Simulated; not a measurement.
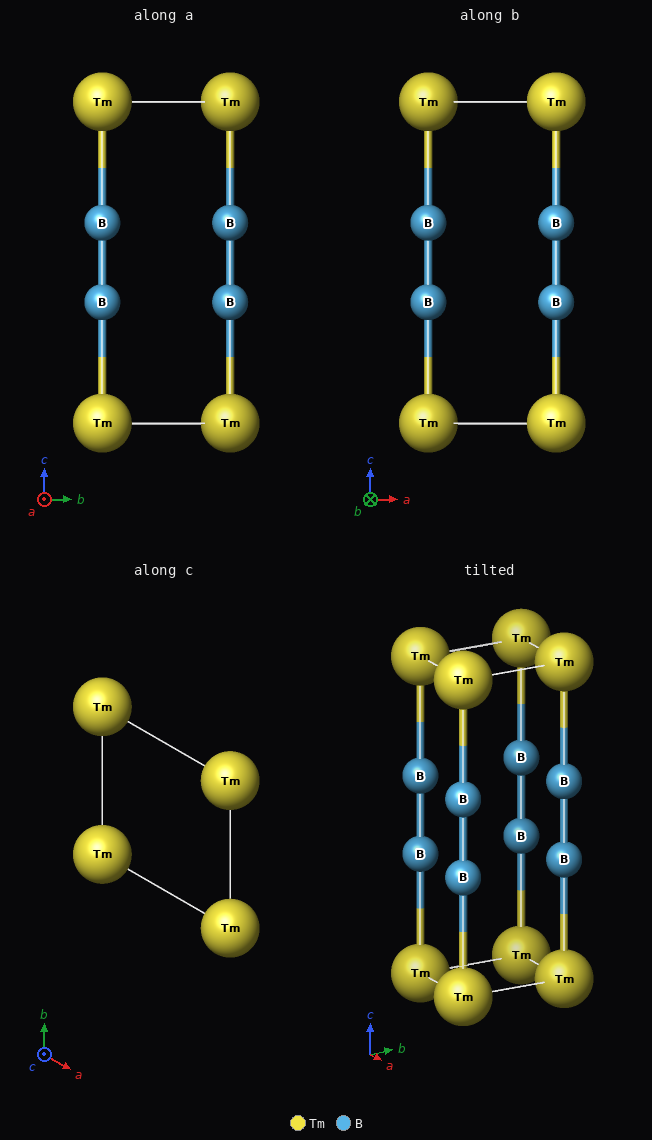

View along the a axis, along the b axis, along the c axis and slightly off an axis, drawn as a ball-and-stick model. Thin lines show the conventional unit cell, with boundary atoms drawn in all their periodic places.

Lattice parameters: a = 3.0417 Å, b = 3.0417 Å, c = 6.6228 Å, α = 90.000°, β = 90.000°, γ = 120.000°.

### Reconstruct the structure as a CIF in P1 with every atom of the cell, with free fractional coordinates to two decimals.

```cif
data_structure
_symmetry_space_group_name_H-M 'P 1'
_symmetry_Int_Tables_number 1
_cell_length_a 3.0417
_cell_length_b 3.0417
_cell_length_c 6.6228
_cell_angle_alpha 90.000
_cell_angle_beta 90.000
_cell_angle_gamma 120.000
_cell_volume 53.07
loop_
_atom_site_label
_atom_site_type_symbol
_atom_site_fract_x
_atom_site_fract_y
_atom_site_fract_z
_atom_site_occupancy
Tm1 Tm 0.00 0.00 0.00 1
B1 B 0.00 0.00 0.62 1
B2 B 0.00 0.00 0.38 1
```

Its origin is a random cell made by a generator, so it need not be a real form of the compound. The final geometry of a relaxation with DFT PBE, scalar-relativistic, plane waves, PAW; 4f electrons in the core of a trivalent norm-conserving potential is shown.

Cost: the PBE cell relaxation behind this (3 atoms in its input) took 82 s on one thread of Arm Neoverse V1, with a peak memory of 0.51 GiB. Command: `dft run input.yaml --threads 1 --pin off --max-ram 2560MiB --backend cpu --events-out ev --progress --plain --runs-dir out`. The host was shared, so the time is rough. The program was a development build.
